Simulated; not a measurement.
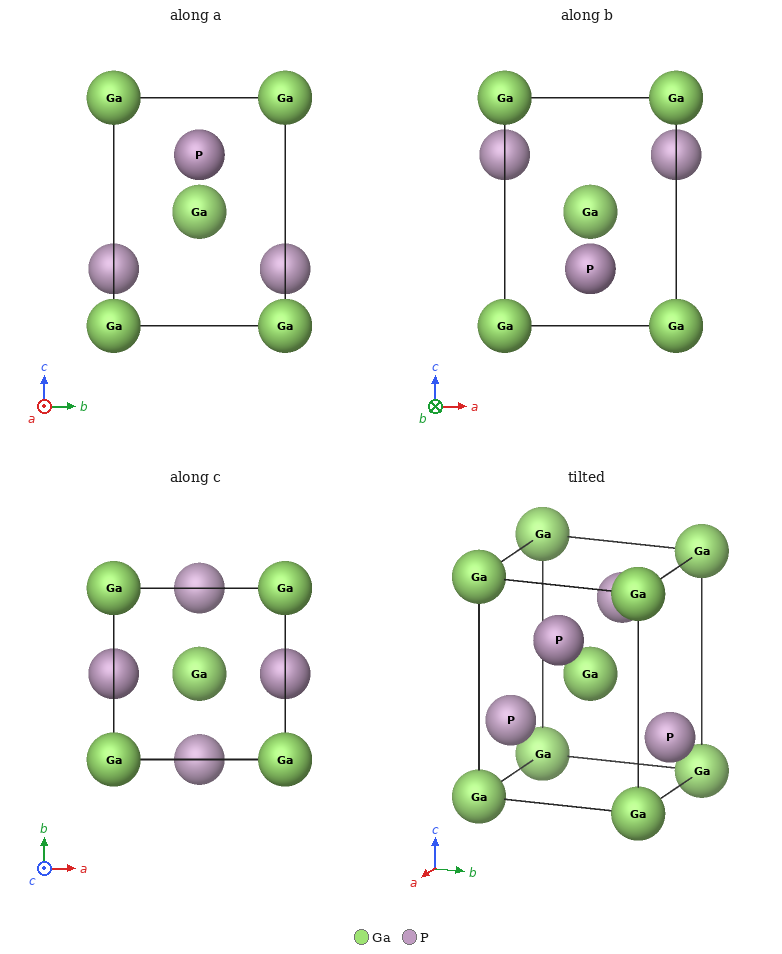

Spheres-only model, viewed along the a axis, along the b axis, along the c axis and slightly off an axis. The edges of the conventional unit cell are marked.

Lattice parameters: a = 3.8543 Å, b = 3.8543 Å, c = 5.1287 Å, α = 90.000°, β = 90.000°, γ = 90.000°.

Q: Convert the drawing into a CIF in P1 with every atom of the cell.

A:
```cif
data_structure
_symmetry_space_group_name_H-M 'P 1'
_symmetry_Int_Tables_number 1
_cell_length_a 3.8543
_cell_length_b 3.8543
_cell_length_c 5.1287
_cell_angle_alpha 90.000
_cell_angle_beta 90.000
_cell_angle_gamma 90.000
_cell_volume 76.19
loop_
_atom_site_label
_atom_site_type_symbol
_atom_site_fract_x
_atom_site_fract_y
_atom_site_fract_z
_atom_site_occupancy
Ga1 Ga 0.0000 0.0000 0.0000 1
P1 P 0.5000 0.0000 0.2500 1
Ga2 Ga 0.5000 0.5000 0.5000 1
P2 P 0.0000 0.5000 0.7500 1
```

Starting structure: a structure type filled with these elements by a generator (whether the compound takes this form wasn't checked). The cell was then strained or its atoms displaced on purpose. It was run through an electronic-structure code as a DFT input.

At this level of theory the cell isn't at rest (compressed, at 7 GPa), so its distances can differ from those at equilibrium, the more so the softer the solid.

The HSE06 single point behind this (2 atoms in its input) took 2.6 min of wall time on 4 threads (processor not recorded). Command: `dft run input.yaml --threads 4 --pin off --max-ram 3686MiB --backend cpu --events-out ev --progress --plain --runs-dir out`. The program was a development build.
